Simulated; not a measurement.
System: SiO₂.

Method: relaxed lattice of one prototype by several density functionals, zero stress, symmetry kept, spin-unpolarised plane waves.

prototype tetragonal host; atoms in cell 6; periodic directions 3.

Describe the result: the volume per atom by functional. The cases: PBEsol; r2SCAN; PBE.

r2SCAN gives 10.895 Å³, PBEsol 11.463 Å³ and PBE 12.893 Å³. The lattice constant a, in Å, is 2.821 for PBEsol, 2.825 for r2SCAN and 2.836 for PBE. The lattice constant c, in Å, is 8.646 for PBEsol, 8.189 for r2SCAN and 9.615 for PBE.

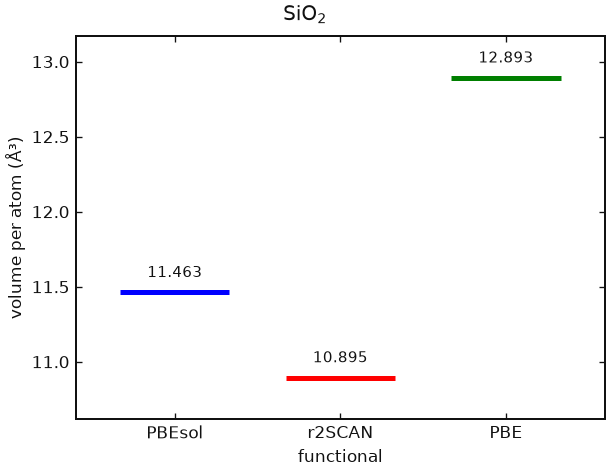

Timing: 3 timed runs behind this (inputs of 6 atoms) took 19 to 71 s of wall time each, on 2 threads of AMD EPYC 7R13 (Zen 3). The machines were shared with other jobs. The program was a development build.
